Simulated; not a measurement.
# What a change does: single-point calculation on BaTiO$_{3}$

System: BaTiO$_{3}$ (Pm-3m, 5 atoms in the cell).
Method of run 1: DFT PBEsol, scalar-relativistic, plane waves, PAW, no spin polarisation.

The structure was built on a prototype by a generator; it need not be a known phase. Text and figures count atoms from 1; the logs count them from 0 in places.

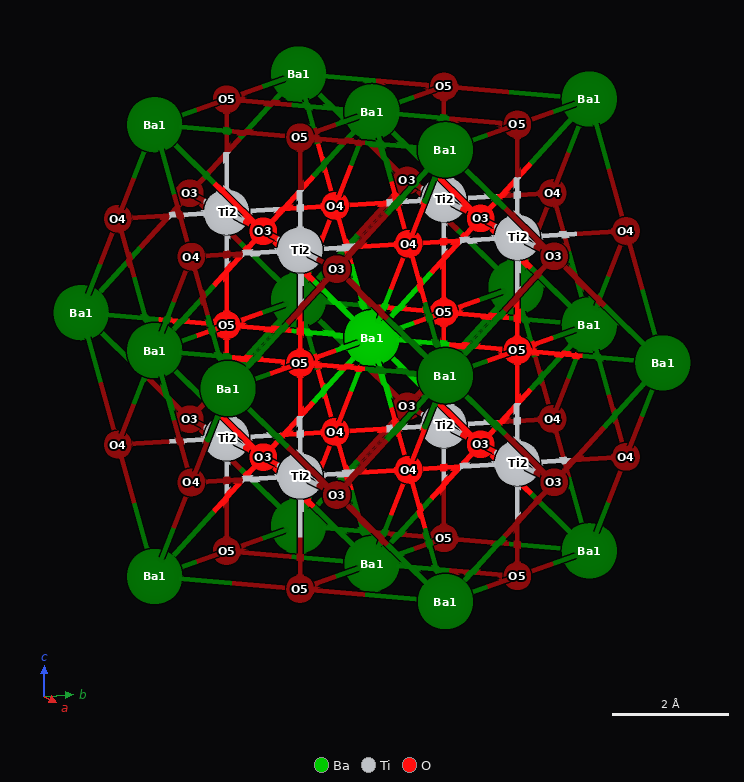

**Figure 1.** The input geometry (ball-and-stick view of the cell of the calculation, seen slightly off an axis; neighbours outside the cell are drawn fainter; atoms are numbered from 1 in the order of the input).

**Input file, run 1**
```yaml
crystal:
  lattice:
    - [3.9698681065, 0.0, 0.0]
    - [0.0, 3.9698681065, 0.0]
    - [0.0, 0.0, 3.9698681065]
  atoms:
    - { symbol: Ba, position: [0.5, 0.5, 0.5] }
    - { symbol: Ti, position: [0.0, 0.0, 0.0] }
    - { symbol: O, position: [0.5, 0.0, 0.0] }
    - { symbol: O, position: [0.0, 0.5, 0.0] }
    - { symbol: O, position: [0.0, 0.0, 0.5] }
basis:
  ecutwfc: 420
kpoints:
  mp_grid: { grid: [4, 4, 4] }
  band_path:
    path: [[0.0, 0.0, 0.0], [0.0, 0.5, 0.0], [0.5, 0.5, 0.0], [0.5, 0.5, 0.5]]
    npoints: 1
hamiltonian:
  xc: pbesol
scf:
  occupations: { method: gaussian, width: 0.02 }
  n_extra_bands: 5
output:
  forces: true
  stress: true
  eigenvalues: true
```

Launched with:
```bash
dft run input.yaml --threads 2 --pin off --max-ram 5120MiB --backend cpu --events-out ev --progress --plain --runs-dir out
```

Hardware: 2 threads of Arm Neoverse V2, 24 GiB of memory available, shared host.

**Output, shortened to warnings, some set-up lines, iterations and results (run 1)**
```
Basis set: ecut = 420 eV, 1237 PW (Γ), exchange–correlation on 54×54×54 points (8 copies of the dense FFT grid, shifted against one another)
Symmetry: 48 space group operations
k-points: 10 of 64
Initial density: superposition of atomic densities (neutral atoms: chi_scale 0, normalization atom), corrected by the library's trained network
[...]
SCF iter   1: F=—  HF=-10027.475899 eV  |F-HF|=—  |Δ(HF+E_count)|=         —  Δρ=1.62e-2  dr2=1.37e-1  ethr=1.77e-3  ⟨swp⟩=6.5  Hψ=1260  notcnv=0
SCF iter   2: F=—  HF=-10027.446229 eV  |F-HF|=—  |Δ(HF+E_count)|=   2.97e-2  Δρ=3.97e-3  dr2=1.13e-2  ethr=3.43e-4  ⟨swp⟩=2.2  Hψ=452  notcnv=0  defer=9
SCF iter   3: F=—  HF=-10027.444957 eV  |F-HF|=—  |Δ(HF+E_count)|=   1.27e-3  Δρ=1.33e-3  dr2=1.20e-3  ethr=2.82e-5  ⟨swp⟩=2.0  Hψ=377  notcnv=0  defer=10
SCF iter   4: F=—  HF=-10027.444834 eV  |F-HF|=—  |Δ(HF+E_count)|=   1.23e-4  Δρ=1.61e-4  dr2=1.17e-5  ethr=3.01e-6  ⟨swp⟩=2.0  Hψ=436  notcnv=0  defer=10
SCF iter   5: F=—  HF=-10027.445094 eV  |F-HF|=—  |Δ(HF+E_count)|=   2.60e-4  Δρ=4.35e-5  dr2=8.16e-7  ethr=2.92e-8  ⟨swp⟩=2.0  Hψ=440  notcnv=0  defer=10
SCF iter   6: F=-10027.445094 eV  HF=-10027.445094 eV  |F-HF|=5.16e-9  |Δ(HF+E_count)|=  2.02e-10  Δρ=7.33e-6  dr2=3.00e-8  ethr=2.50e-10  ⟨swp⟩=9.5  Hψ=1326  notcnv=0
SCF 1 converged in 6 iterations: F = -10027.445094 eV  dr2 = 3.00e-8
NSCF: frozen V_eff on 4 k-points
SCF converged after 6 iterations
Free energy (F): -10027.445094 eV
Harris-Foulkes:  -10027.445094 eV  (|F-HF|=5.16e-9)
Internal energy: -10027.445094 eV  (E = F + TS)
E sigma→0 (E₀):  -10027.445094 eV
Fermi energy:    11.412599 eV
--- Per-component energies (eV) ---
  E_band       = -129.686518
  E_kinetic    = 969.263073
  E_local      = -2060.258952  (includes V_loc(G=0)·N_el)
  E_nonlocal   = 206.914986
  E_hartree    = 803.892493
  E_xc         = -486.764952
  E_vxc        = -543.790243  (∫ρ·V_xc dr)
  E_paw        = -6616.837873  (= ΣΔE_a)
  E_vpaw       = -309.612913  (= ΣTr[D̂ρ^β])
  E_aug_tail   = 0.007474  (compensation charges beyond the density's cutoff)
  E_ewald      = -2844.058026
  E_core_change = 0.396681  (= ΣΔE_core)
  E_smearing   = -0.000000  (= −TS)
  E_closure    = -0.000000  (closes the sum)
  Σ components = -10027.445094   (vs F -10027.445094, Δ=0.00e0)
--- Forces (eV/Å), atoms counted from 1 ---
  atom   1  Ba     0.00000000    -0.00000000     0.00000000
  atom   2  Ti     0.00000000     0.00000000     0.00000000
  atom   3  O      0.00000000    -0.00000000     0.00000000
  atom   4  O      0.00000000     0.00000000     0.00000000
  atom   5  O      0.00000000     0.00000000     0.00000000
  max |Σ_I F_I| component: 2.85e-29 eV/Å
--- Stress (GPa, compression-positive) ---
        0.041865       0.000000       0.000000
        0.000000       0.041865       0.000000
        0.000000      -0.000000       0.041865
  P = ⅓ Tr σ = 0.0419 GPa (0.419 kbar)
```

For run 2 the input was changed thus:
```diff
-  mp_grid: { grid: [4, 4, 4] }
-  band_path:
-    path: [[0.0, 0.0, 0.0], [0.0, 0.5, 0.0], [0.5, 0.5, 0.0], [0.5, 0.5, 0.5]]
-    npoints: 1
+  mp_grid: { grid: [8, 8, 8] }
+  band_path: { path: [VBM, CBM], npoints: 2 }
-  n_extra_bands: 5
```

What does this change do to the results?

The free energy of run 2 is 3.5 meV per atom lower, which comes mainly from the change of mesh; a solver setting shouldn't move a converged energy. The number of SCF iterations is the same. The irreducible k-points go from 10 to 35.

**Output, shortened to warnings, some set-up lines, iterations and results (run 2)**
```
Basis set: ecut = 420 eV, 1237 PW (Γ), exchange–correlation on 54×54×54 points (8 copies of the dense FFT grid, shifted against one another)
Symmetry: 48 space group operations
k-points: 35 of 512
Initial density: superposition of atomic densities (neutral atoms: chi_scale 0, normalization atom), corrected by the library's trained network
[...]
SCF iter   1: F=—  HF=-10027.495770 eV  |F-HF|=—  |Δ(HF+E_count)|=         —  Δρ=1.69e-2  dr2=1.54e-1  ethr=1.77e-3  ⟨swp⟩=6.4  Hψ=4417  notcnv=0
SCF iter   2: F=—  HF=-10027.464186 eV  |F-HF|=—  |Δ(HF+E_count)|=   3.16e-2  Δρ=4.44e-3  dr2=1.46e-2  ethr=3.85e-4  ⟨swp⟩=2.3  Hψ=1588  notcnv=0  defer=34
SCF iter   3: F=—  HF=-10027.462483 eV  |F-HF|=—  |Δ(HF+E_count)|=   1.70e-3  Δρ=1.47e-3  dr2=1.65e-3  ethr=3.64e-5  ⟨swp⟩=2.1  Hψ=1305  notcnv=0  defer=35
SCF iter   4: F=—  HF=-10027.462264 eV  |F-HF|=—  |Δ(HF+E_count)|=   2.19e-4  Δρ=1.68e-4  dr2=1.46e-5  ethr=4.12e-6  ⟨swp⟩=2.0  Hψ=1591  notcnv=0  defer=35
SCF iter   5: F=—  HF=-10027.462521 eV  |F-HF|=—  |Δ(HF+E_count)|=   2.57e-4  Δρ=3.73e-5  dr2=6.83e-7  ethr=3.65e-8  ⟨swp⟩=2.1  Hψ=1534  notcnv=0  defer=35
SCF iter   6: F=-10027.462521 eV  HF=-10027.462521 eV  |F-HF|=1.74e-9  |Δ(HF+E_count)|=   3.30e-8  Δρ=6.91e-6  dr2=2.25e-8  ethr=2.50e-10  ⟨swp⟩=10.1  Hψ=4803  notcnv=0
SCF 1 converged in 6 iterations: F = -10027.462521 eV  dr2 = 2.25e-8
NSCF: frozen V_eff on 20 k-points
NSCF: frozen V_eff on 20 k-points
NSCF: frozen V_eff on 20 k-points
NSCF: frozen V_eff on 20 k-points
NSCF: frozen V_eff on 4 k-points
NSCF: frozen V_eff on 6 k-points
NSCF: frozen V_eff on 6 k-points
NSCF: frozen V_eff on 6 k-points
NSCF: frozen V_eff on 6 k-points
NSCF: frozen V_eff on 3 k-points
NSCF: frozen V_eff on 3 k-points
SCF converged after 6 iterations
Free energy (F): -10027.462521 eV
Harris-Foulkes:  -10027.462521 eV  (|F-HF|=1.74e-9)
Internal energy: -10027.462521 eV  (E = F + TS)
E sigma→0 (E₀):  -10027.462521 eV
Fermi energy:    11.417247 eV
--- Per-component energies (eV) ---
  E_band       = -129.614326
  E_kinetic    = 969.251452
  E_local      = -2060.392626  (includes V_loc(G=0)·N_el)
  E_nonlocal   = 206.951777
  E_hartree    = 804.000645
  E_xc         = -486.769340
  E_vxc        = -543.796072  (∫ρ·V_xc dr)
  E_paw        = -6616.850555  (= ΣΔE_a)
  E_vpaw       = -309.642977  (= ΣTr[D̂ρ^β])
  E_aug_tail   = 0.007472  (compensation charges beyond the density's cutoff)
  E_ewald      = -2844.058026
  E_core_change = 0.396681  (= ΣΔE_core)
  E_smearing   = -0.000000  (= −TS)
  E_closure    = 0.000000  (closes the sum)
  Σ components = -10027.462521   (vs F -10027.462521, Δ=0.00e0)
--- Forces (eV/Å), atoms counted from 1 ---
  atom   1  Ba     0.00000000     0.00000000     0.00000000
  atom   2  Ti    -0.00000000     0.00000000    -0.00000000
  atom   3  O      0.00000000    -0.00000000     0.00000000
  atom   4  O      0.00000000     0.00000000     0.00000000
  atom   5  O      0.00000000    -0.00000000     0.00000000
  max |Σ_I F_I| component: 3.34e-29 eV/Å
--- Stress (GPa, compression-positive) ---
       -0.005374       0.000000      -0.000000
        0.000000      -0.005374       0.000000
        0.000000       0.000000      -0.005374
  P = ⅓ Tr σ = -0.0054 GPa (-0.054 kbar)
```

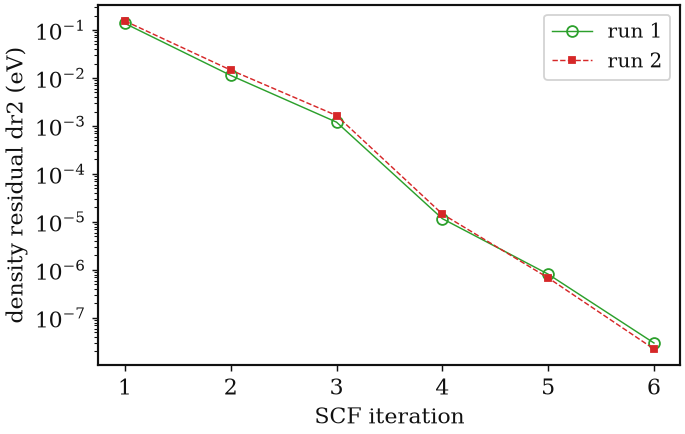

**Figure 2.** Convergence of the two runs: density residual dr2 against the SCF iteration. Run 1 takes 6 iterations in all, and run 2 takes 6.

**The two runs side by side**

| quantity | run 1 | run 2 |
| --- | --- | --- |
| outcome | converged | converged |
| free energy per atom (eV) | −2005.4890 | −2005.4925 |
| gap on the mesh (eV) | 1.80 | 1.82 |
| pressure (GPa) | 0.04 | −0.01 |
| largest force (eV/Å) | 0.000 | 0.000 |
| SCF iterations | 6 | 6 |
| irreducible k-points | 10 | 35 |
| plane waves at Γ | 1237 | 1237 |
| wall time (shared host) | 0.99 s | 3.6 s |
